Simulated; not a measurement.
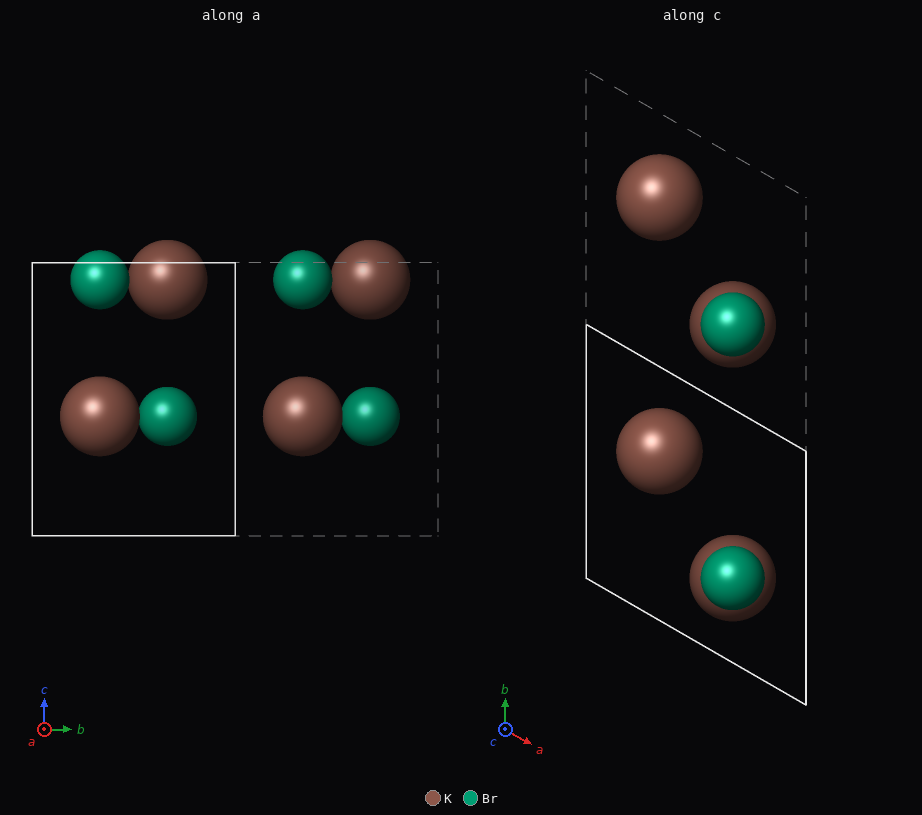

Spheres-only representation of a periodic structure, projected along the a axis and along the c axis. One simulation cell is drawn solid; the view covers 1×2×1 cells.

The run was set up as follows:
```yaml
crystal:
  lattice:
    - [5.6185815514, 0.0, 0.0]
    - [-2.8092907757, 4.8658343567, 0.0]
    - [0.0, 0.0, 6.5538298471]
  atoms:
    - { symbol: K, position: [0.3333333333, 0.6666666667, -0.0625] }
    - { symbol: K, position: [0.6666666667, 0.3333333333, 0.4375] }
    - { symbol: Br, position: [0.3333333333, 0.6666666667, 0.4375] }
    - { symbol: Br, position: [0.6666666667, 0.3333333333, 0.9375] }
kpoints:
  mp_grid: { grid: [6, 6, 2] }
hamiltonian:
  xc: hse06
scf:
  occupations: { method: fixed }
gw:
  n_empty_bands: 982
  ecut_chi: 180
  qp_bands: [v2, c2]
  qp_kpoints: band_edges
  screening: { model: contour_deformation }
```

Computational set-up: unnamed code, G0W0 on HSE06, plane waves, PAW, plane waves up to 420 eV, the zone sampled with 6×6×2 points, no spin polarisation.

Q: How large a gap does the method give, if there is one?

A: An insulator with a GW gap of 7.45 eV on the k-mesh; by the Kohn–Sham levels that the GW step starts from, with a gap of 5.30 eV, direct.

Provenance: a structure type filled with these elements by a generator (whether the compound takes this form wasn't checked). Earlier steps of the study, as a rule a relaxation of our own, may have changed the cell and positions, so they can lie some per cent off the listed ones. An electronic-structure calculation with the program was run on it.

Cost: the run behind this (4 atoms in its input) needed 2.7 min of wall time on one NVIDIA H100 GPU, with 2 threads of AMD EPYC 7R13 (Zen 3). The host was shared, so the time is rough. The program was a development build.
